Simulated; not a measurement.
Structure data:

```cif
data_structure
_symmetry_space_group_name_H-M 'R -3 m :H'
_symmetry_Int_Tables_number 166
_cell_length_a 3.1853
_cell_length_b 3.1853
_cell_length_c 23.2945
_cell_angle_alpha 90.000
_cell_angle_beta 90.000
_cell_angle_gamma 120.000
_cell_volume 204.68
loop_
_atom_site_label
_atom_site_type_symbol
_atom_site_symmetry_multiplicity
_atom_site_Wyckoff_symbol
_atom_site_fract_x
_atom_site_fract_y
_atom_site_fract_z
_atom_site_occupancy
Li1 Li 3 a 0.00000 0.00000 0.00000 1
Li2 Li 6 c 0.00000 0.00000 0.22227 1
```

### Give a crystallographic description of this input.

The element is lithium. The symmetry is that of R-3m (No. 166), on a rhombohedral (trigonal R) lattice. Its structure type: α-samarium (9R) type. The cell holds nine atoms. Li is coordinated by twelve Li at 3.17 to 3.19 Å. The bonds build a three-dimensional framework.

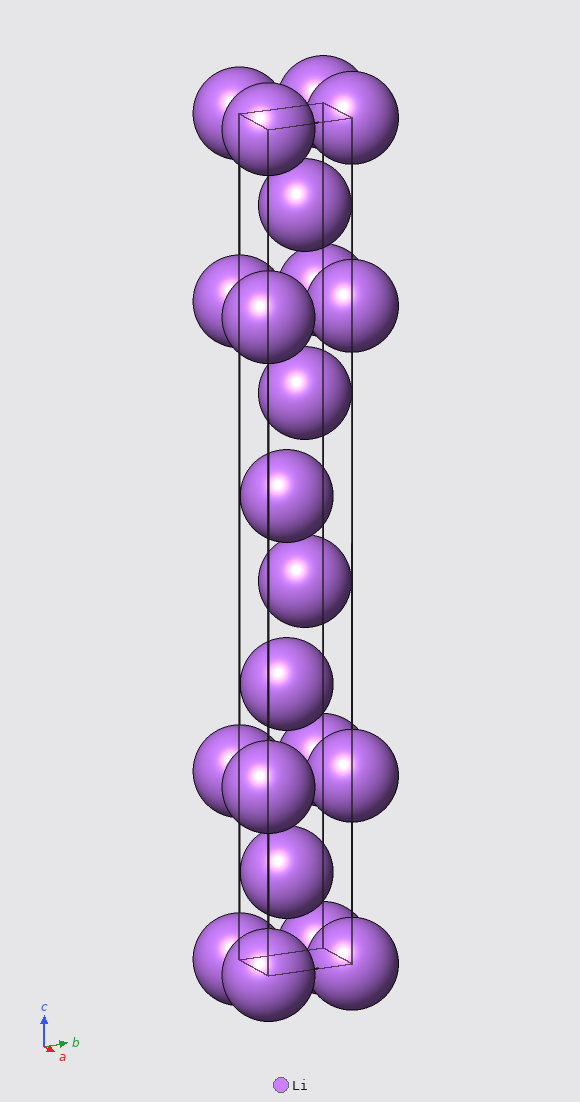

Space-filling representation of a periodic structure, projected slightly off an axis. One conventional unit cell is framed, with atoms on its boundary repeated. Colours: lithium purple.

Provenance: a measured structure from the Crystallography Open Database. Earlier steps of the study may have refined or changed the cell and positions. A calculation with the program used it as input.

Time and hardware: the RPBE equation of state behind this (3 atoms in its input) took 6.2 s of wall time on 2 threads (processor not recorded). The program was a development build.
